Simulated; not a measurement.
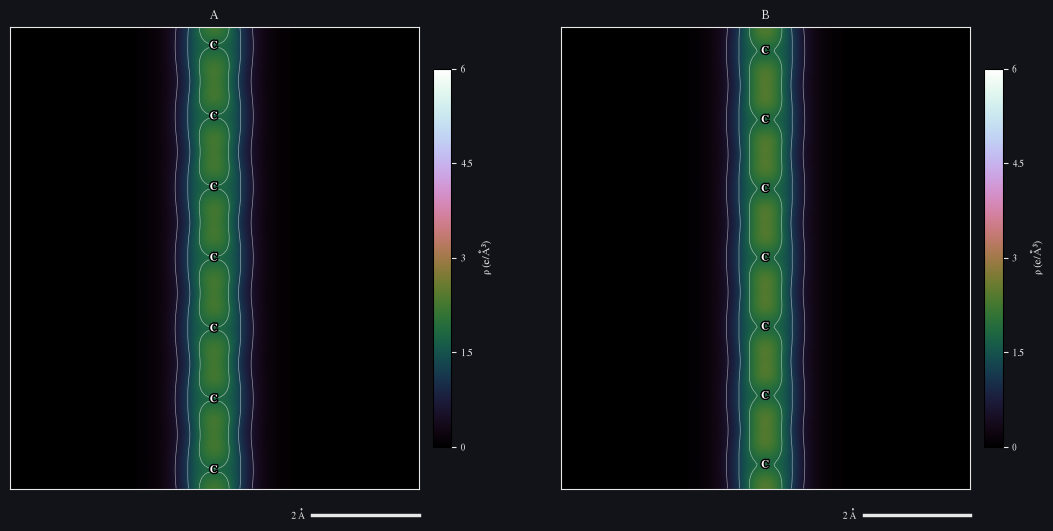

C. The valence electron density of two cells that differ in size, on the (010) plane of each (indices in the axes of the calculation cell), at one length scale and on one colour scale: A has 18.9 Å³ an atom and B 17.5.

All numbers below come from an electronic-structure code, DFT, BLYP, plane waves (420 eV) with PAW, scalar-relativistic.

The larger cell:

```
CELL_PARAMETERS angstrom
7.00411 0.00000 0.00000
-3.50205 6.06574 0.00000
0.00000 0.00000 1.33303
ATOMIC_POSITIONS crystal
C 0.00000 0.00000 0.00000
C 0.33333 0.66667 0.50000
C 0.66667 0.33333 0.50000
```

The smaller cell: a = 6.833 Å, b = 6.833 Å, c = 1.301 Å, α = 90.00°, β = 90.00°, γ = 120.00°.

### What changes from the larger cell to the smaller?

From the larger cell to the smaller, the shortest C–C contact goes from 1.33 to 1.30 Å, and the density at its midpoint from 2.2 to 2.4 e/Å³; the pressure goes from −12 to −4.9 GPa.

Timing: of two timed runs behind this (BLYP equation of state; inputs of 3 atoms), the shorter took 1.9 s of wall time and the longer 2.2 s, on 2 threads (processor not recorded). The program was a development build.
